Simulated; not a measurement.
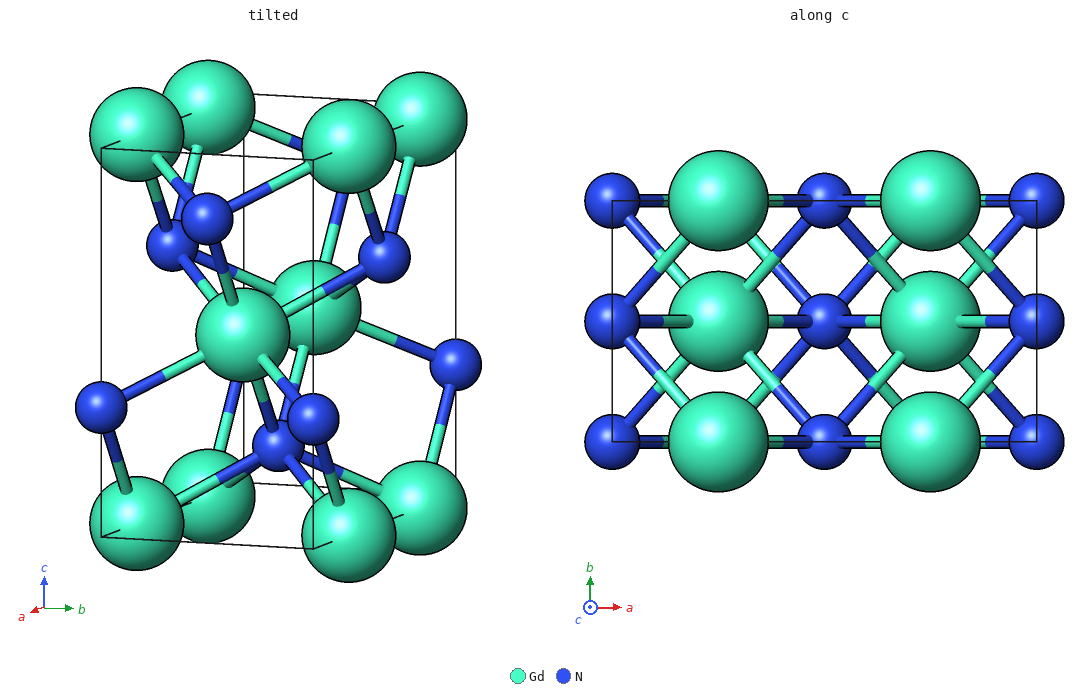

The image is a ball-and-stick drawing of a crystal, viewed slightly off an axis and along the c axis. The box is the conventional unit cell; atoms on or close to its faces, edges and corners are drawn wherever they repeat. Cell: a = 6.11 Å, b = 3.48 Å, c = 6.02 Å, α = 90.00°, β = 90.00°, γ = 90.00°.

Starting structure: a structure type filled with these elements by a generator (whether the compound takes this form wasn't checked). The cell was then strained or its atoms displaced on purpose. The program was used for an electronic-structure calculation on it.

**State composition, symmetry and coordination.**

Composition: GdN. The symmetry is that of Amm2 (No. 38), on a base-centred orthorhombic lattice. Content of the cell: 4 Gd, 4 N (Z = 4). Around each Gd lie six N in an octahedral arrangement at about 2.5 to 2.6 Å. Around each N lie six Gd in a distorted trigonal prismatic arrangement at about 2.5 to 2.6 Å. The bonds build a three-dimensional framework.

Method used: unnamed code, DFT PBE+U, scalar-relativistic, plane waves, PAW. It ran with a kinetic-energy cutoff of 420 eV, k-points about 0.21 Å⁻¹ apart, Gaussian smearing of 0.05 eV, U_eff = 6.00 eV on Gd f, collinear spins.

**Which atoms carry magnetic moments in this run, and how do they order?**

The state reached is ferromagnetic. Sizes: Gd 6.9 μB; net moment 14.0 μB in the run's cell of 4 atoms.

**Does it come out as a metal, or with a gap?**

No gap: in this calculation bands cross the Fermi level.

**Is this the optimised geometry for these settings?**

No. The largest force is 0.23 eV/Å, on N. The pressure is 0.1 GPa, close to zero.

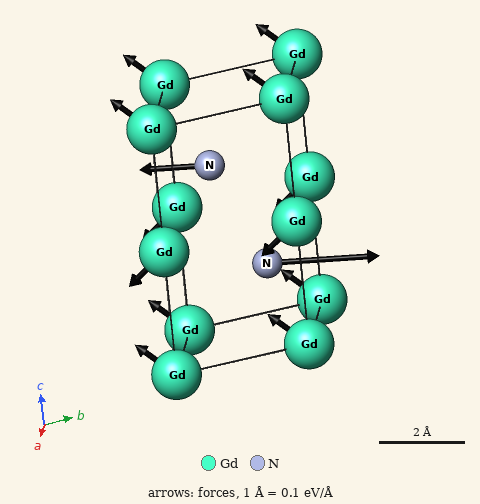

The forces as arrows. The run's cell of 4 atoms is drawn, so axes and origin can differ from the first picture.

The PBE+U single point behind this (4 atoms in its input) took 37 s on 2 threads of Arm Neoverse V2, with a peak memory of 0.76 GiB. The command was `dft run input.yaml --threads 2 --pin off --max-ram 2662MiB --backend cpu --events-out ev --progress --plain --runs-dir out`. The host was shared, so the time is rough. The program was a development build.
